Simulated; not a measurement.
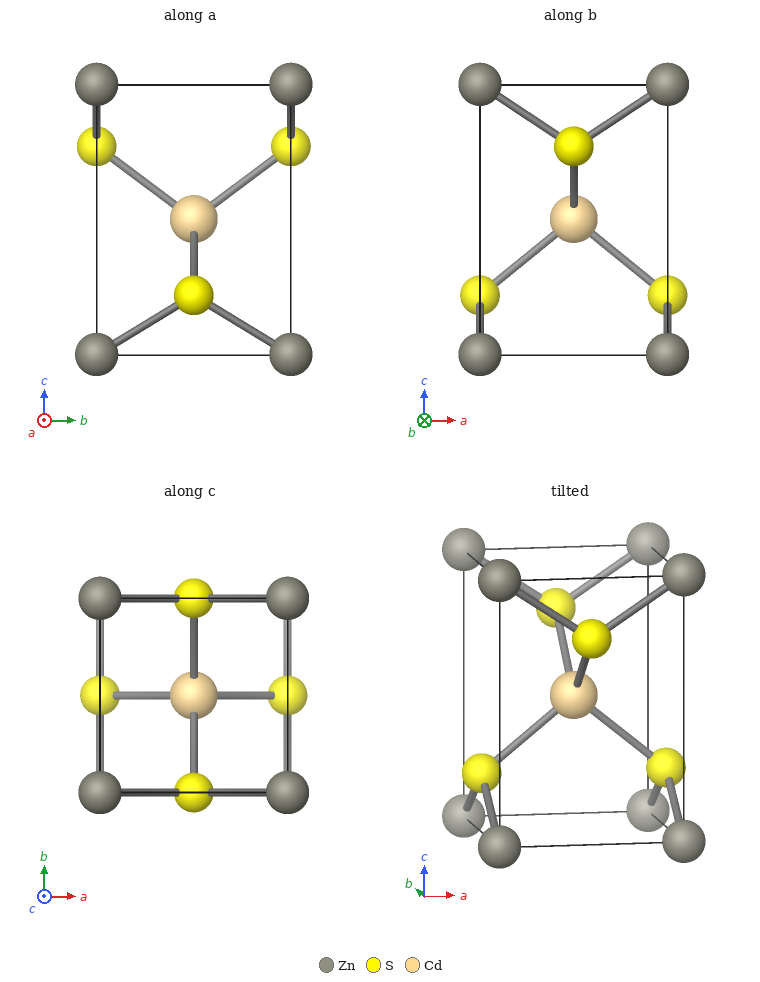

View along the a axis, along the b axis, along the c axis and slightly off an axis, drawn as a ball-and-stick model. The conventional unit cell is outlined; an atom on or near a face, edge or corner is repeated at each equivalent position.

Lattice parameters: a = 3.957 Å, b = 4.099 Å, c = 5.700 Å, α = 90.00°, β = 90.00°, γ = 90.00°. Put a along x and b in the xy plane.

> Record the structure as a POSCAR file, with free fractional coordinates to two decimals.

```
Zn S Cd
1.0
     3.957    0.000    0.000
     0.000    4.099    0.000
     0.000    0.000    5.700
Zn S Cd
1 2 1
Direct
  0.00 0.00 0.00
  0.50 0.00 0.77
  0.00 0.50 0.22
  0.50 0.50 0.50
```

Its origin is a structure type filled with these elements by a generator (whether the compound takes this form wasn't checked). The cell was then strained or its atoms displaced on purpose. A calculation with the program used it as input.

Run time: the PBE single point behind this (4 atoms in its input) took 3.7 s of wall time on 4 threads of Arm Neoverse V1. Launch command: `dft run input.yaml --threads 4 --pin off --max-ram 3686MiB --backend cpu --events-out ev --progress --plain --runs-dir out`. The host was shared, and the program was a development build.
